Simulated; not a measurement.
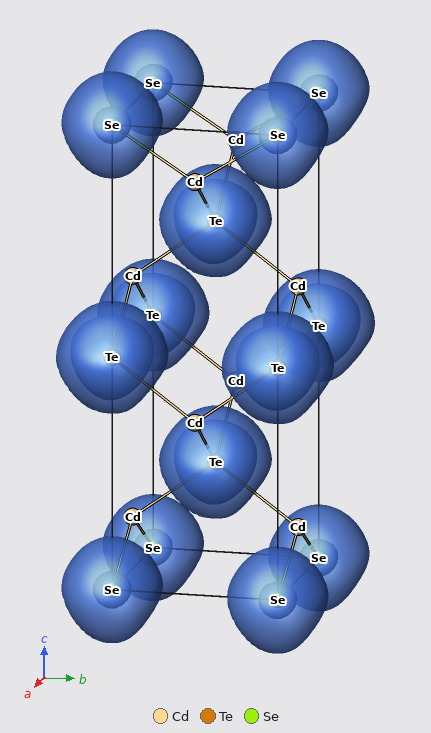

Figure. Cd4Te3Se. Isosurface of the electron localisation function at 0.6 (blue), seen slightly off an axis. Core shells and regions of very low density are left out. Sticks mark near contacts.

Space group P-4m2; a structure generated by program, which may or may not match a known phase.

The calculation used an electronic-structure code, DFT PBE, scalar-relativistic, plane waves, PAW.

```xyz
8
Lattice="4.6110 0.0000 0.0000 0.0000 4.6110 0.0000 0.0000 0.0000 12.9924" Properties=species:S:1:pos:R:3 pbc="T T T"
Cd    2.3055    0.0000    8.1817
Cd    0.0000    2.3055   11.5393
Cd    2.3055    0.0000    1.4531
Cd    0.0000    2.3055    4.8107
Te    2.3055    2.3055    3.1301
Te    0.0000    0.0000    6.4962
Te    2.3055    2.3055    9.8623
Se    0.0000    0.0000    0.0000
```

**Where are the electrons localised?**

At this value the surface marks out one region wrapped around Se (its valence shell) and three regions wrapped around Te (the valence shell of each), counted in one cell of 8 atoms. Regions shared between cells count once. Along the contacts the grid gives the following. Cd–Se (2.73 Å): the ELF is about 0.40 at the midpoint and 0.15 at its lowest between the atoms. Cd–Te (2.85 Å): the ELF is about 0.50 at the midpoint and 0.15 at its lowest between the atoms.

The PBE cell relaxation behind this (8 atoms in its input) needed 1.8 min of wall time on 4 threads of Arm Neoverse N1, with a peak memory of 1.3 GiB. Launch command: `dft run input.yaml --threads 4 --pin off --max-ram 8192MiB --backend cpu --events-out ev --progress --plain --runs-dir out`. The host was shared, so the time is rough. The program was a development build.
